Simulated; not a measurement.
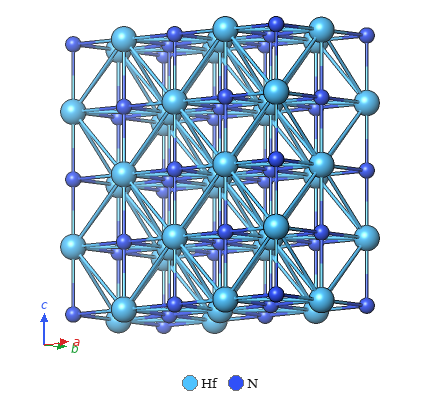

The structure; the drawing may span several cells.

Given this structure, the input geometry of an electronic-structure calculation (not necessarily at equilibrium), written in its standard cell:

```cif
data_structure
_symmetry_space_group_name_H-M 'P 1'
_symmetry_Int_Tables_number 1
_cell_length_a 4.5457
_cell_length_b 4.5457
_cell_length_c 4.5457
_cell_angle_alpha 90.000
_cell_angle_beta 90.000
_cell_angle_gamma 90.000
_cell_volume 93.93
loop_
_atom_site_label
_atom_site_type_symbol
_atom_site_fract_x
_atom_site_fract_y
_atom_site_fract_z
_atom_site_occupancy
Hf1 Hf 0.50000 0.00000 0.00000 1
N1 N 0.00000 0.00000 0.00000 1
Hf2 Hf 0.50000 0.50000 0.50000 1
N2 N 0.00000 0.50000 0.50000 1
Hf3 Hf 0.00000 0.00000 0.50000 1
N3 N 0.50000 0.00000 0.50000 1
Hf4 Hf 0.00000 0.50000 0.00000 1
N4 N 0.50000 0.50000 0.00000 1
```

**Predict the [001] zone-axis pattern (100 kV, kinematic, B = 0.5 Å²).**

The spots form a square net with both shortest vectors at d = 2.27 Å, 90.0° apart. They are 2 0 0 and 0 2 0. The pattern has symmetry 4mm. The lattice centring (F) removes all reflections that break h + k = 2n, h + l = 2n.

Strongest reflections with d > 0.80 Å, one of each family (|F|² from tabulated Gaussian fits of the electron scattering factors, times a small damping for the curvature of the Ewald sphere):

```tsv
hkl	d (Å)	I (strongest = 100)
2 0 0	2.273	100
2 2 0	1.607	52
4 0 0	1.136	23
4 2 0	1.016	16
4 4 0	0.804	7
```

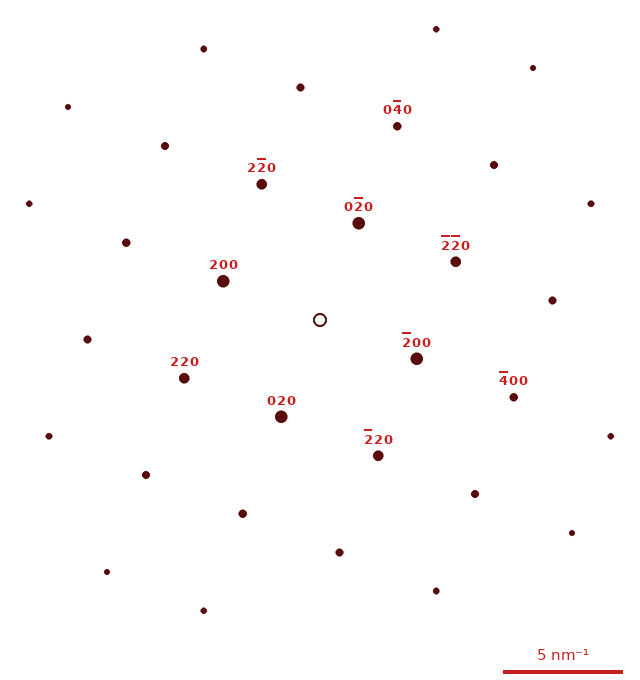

Calculated pattern, seen from the source side with [001] pointing towards the source.

The PBEsol single point behind this (2 atoms in its input) needed 1.3 s on 8 threads (processor not recorded). Command: `dft run input.yaml --threads 8 --pin off --max-ram 12288MiB --backend cpu --events-out ev --progress --plain --runs-dir out`. The program was a development build.
